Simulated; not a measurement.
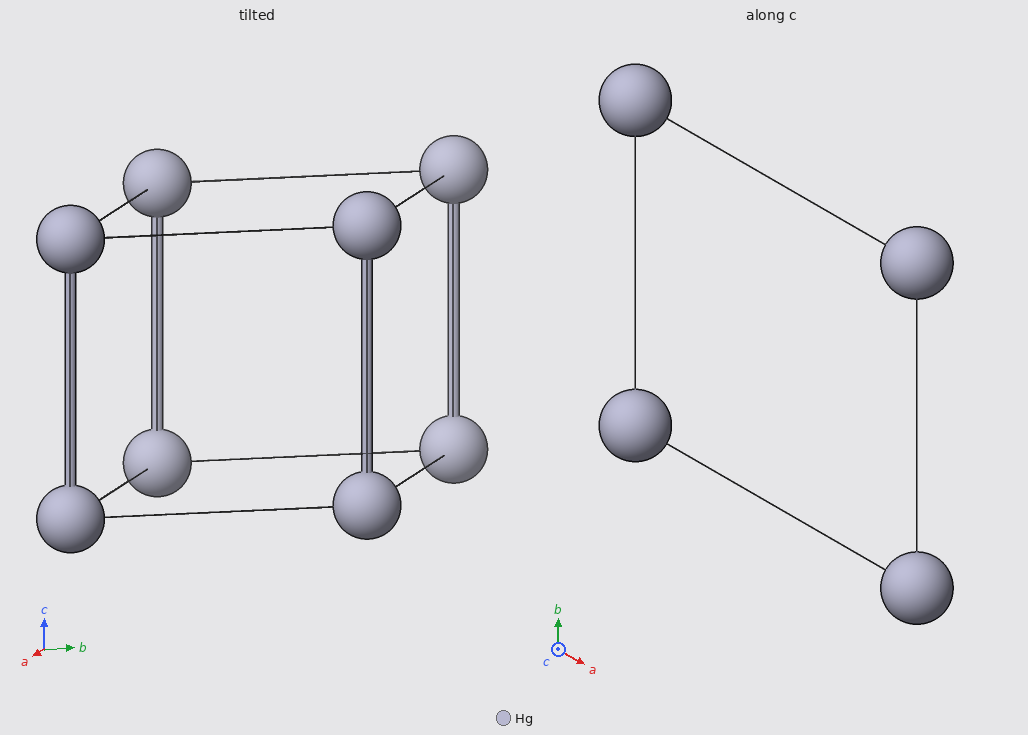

An orthographic ball-and-stick view of the structure, slightly off an axis and along the c axis. The box is the conventional unit cell; atoms on or close to its faces, edges and corners are drawn wherever they repeat.

Hg, simple hexagonal, space group P6/mmm (No. 191), a = 3.271 Å, b = 3.271 Å, c = 3.058 Å, α = 90.00°, β = 90.00°, γ = 120.00°. The initial geometry was a random cell made by a generator, so it need not be a real form of the element. Earlier steps of the study, as a rule a relaxation of our own, may have changed the cell and positions, so they can lie some per cent off the listed ones. It went into a calculation with the program.

This one geometry was computed with an electronic-structure code (DFT, plane waves, PAW) at three levels of theory: PBE with spin-orbit coupling, PBE and r2SCAN.

> Which level gives the highest pressure at this volume, and what does that say about its equilibrium volume?

Highest: PBE (0.0 GPa), which points to the largest equilibrium volume. Lowest, with the smallest volume: r2SCAN (-1.6 GPa). Levels within 0.5 GPa of each other can't be told apart.

> How does the band gap change with the level of theory?

All levels give a metal.

> Collect the results in a table.

| level | cutoff (eV) | k-mesh of the run's cell | gap (eV) | pressure (GPa) |
| --- | --- | --- | --- | --- |
| PBE with spin-orbit coupling | 420 | 18×18×18 | metal | -0.9 |
| PBE | 420 | 18×18×18 | metal | 0.0 |
| r2SCAN | 500 | 18×18×18 | metal | -1.6 |

Gaps are taken on the k-mesh, the band path or extra points of each run.

Wall time of the runs: PBE single point, 20 s; r2SCAN single point, 40 s; PBE single point with spin-orbit coupling, 61 s. They ran on one thread of Intel Xeon at 2.7 GHz. Launch command: `dft run input.yaml --threads 1 --pin off --max-ram 2560MiB --backend cpu --events-out ev --progress --plain --runs-dir out`. The times give a sense of scale, and aren't a controlled comparison. The hosts were shared, and the program was a development build.
